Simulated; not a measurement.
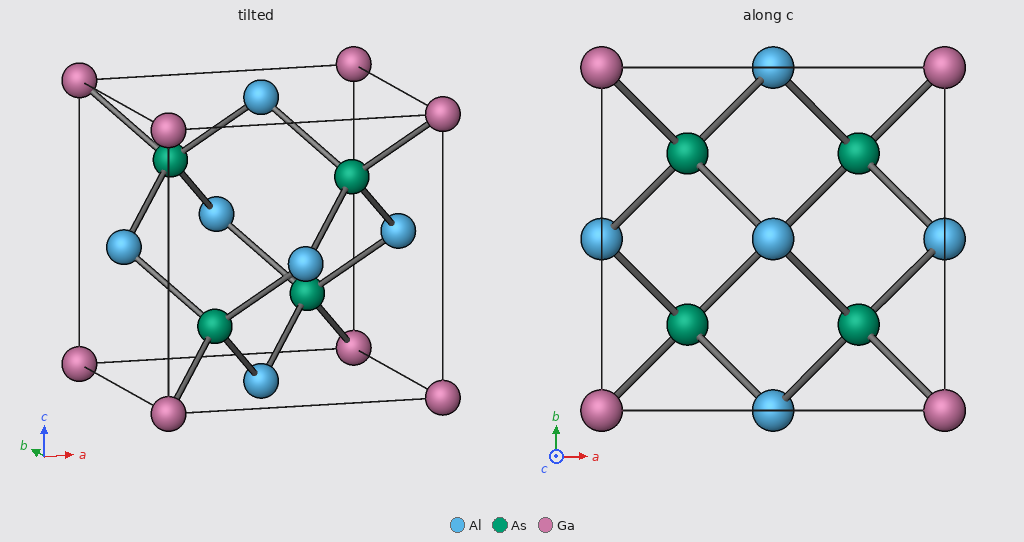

Structure drawing (ball-and-stick), viewed slightly off an axis and along the c axis. Thin lines show the conventional unit cell, with boundary atoms drawn in all their periodic places.

Al$_{3}$GaAs$_{4}$, space group P-43m (No. 215), a = 5.676 Å, b = 5.676 Å, c = 5.676 Å, α = 90.00°, β = 90.00°, γ = 90.00°. It goes back to a structure type filled with these elements by a generator (whether the compound takes this form wasn't checked). Earlier steps of the study, as a rule a relaxation of our own, may have changed the cell and positions, so they can lie some per cent off the listed ones. An electronic-structure calculation with the program was run on it.

This one geometry was computed with an electronic-structure code (DFT, plane waves, PAW) at five levels of theory: PBE0, r2SCAN, PBE with spin-orbit coupling, PBE and HSE06. It was relaxed beforehand with r2SCAN.

**Which level gives the highest pressure at this volume, and what does that say about its equilibrium volume?**

Highest: PBE with spin-orbit coupling (2.1 GPa) and PBE (2.1 GPa), which points to the largest equilibrium volume. Lowest, with the smallest volume: PBE0 (0.1 GPa), r2SCAN (0.0 GPa) and HSE06 (0.3 GPa). Levels within 0.5 GPa of each other can't be told apart.

**How does the band gap change with the level of theory?**

PBE with spin-orbit coupling: a gap of 1.03 eV, indirect; PBE: a gap of 1.13 eV, indirect; r2SCAN: a gap of 1.52 eV, indirect; HSE06: a gap of 1.90 eV, indirect; PBE0: a gap of 2.51 eV, indirect.

**Collect the results in a table.**

| level | cutoff (eV) | k-mesh of the run's cell | gap (eV) | pressure (GPa) |
| --- | --- | --- | --- | --- |
| PBE0 | 420 | 4×4×4 | 2.51 | 0.1 |
| r2SCAN | 500 | 4×4×4 | 1.52 | 0.0 |
| PBE with spin-orbit coupling | 420 | 4×4×4 | 1.03 | 2.1 |
| PBE | 420 | 4×4×4 | 1.13 | 2.1 |
| HSE06 | 420 | 4×4×4 | 1.90 | 0.3 |

Gaps are taken on the k-mesh, the band path or extra points of each run.

Cost: 5 timed runs behind this (inputs of 8 atoms) took 7 s to 2.4 min of wall time each (median 29 s), on 4 threads of Arm Neoverse V1. For example: r2SCAN single point, 7 s; PBE band structure, 9.8 s; PBE0 single point, 2.3 min; HSE06 single point, 2.4 min. Launch command: `dft run input.yaml --threads 4 --pin off --max-ram 6451MiB --backend cpu --events-out ev --progress --plain --runs-dir out`. Each time covers all that its run computed. The hosts were shared with other jobs. The program was a development build.
